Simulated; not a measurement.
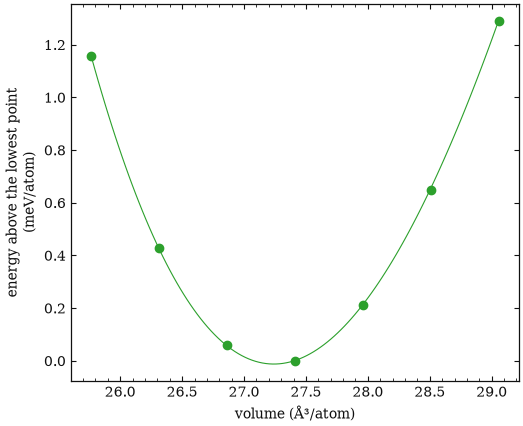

The picture above shows the energy above the lowest point against volume for RbO₃, space group Pm-3m (No. 221) (one of a set of cubic test structures, which need not be the stable phase).

Computed with a development build: equation of state of a cubic crystal from periodic Kohn-Sham density functional theory without spin, third-order Birch-Murnaghan fit to the free energies; pressure corrected for the finite basis. Level: PBE.

```
                setting         value
         structure type          ReO3
          atoms in cell             4
     space group number           221
       lattice centring  simple cubic
                 k mesh      23×23×23
      occupation method   Fermi–Dirac
       occupation width    0.06123 eV
            wave cutoff        420 eV
               datasets    soft-1 PAW
      density tolerance    1.1e-07 eV
                  bands            18
   density cutoff ratio             4
search for lower states       default
```

From this curve and the settings, what does the calculation give for the pressure at the same points?

The pressure falls from 0.27 GPa at volume 25.77 Å³/atom to −0.21 GPa at 29.05 Å³/atom, and changes sign near 27.23 Å³/atom.

```csv
volume (Å³/atom),pressure (GPa)
25.77,0.27
26.31,0.16
26.86,0.06
27.41,-0.03
27.96,-0.10
28.51,-0.16
29.05,-0.21
```

Limits of the calculation: cubic model structure, not the ambient form; no spin polarisation, a magnetic state may lie lower.
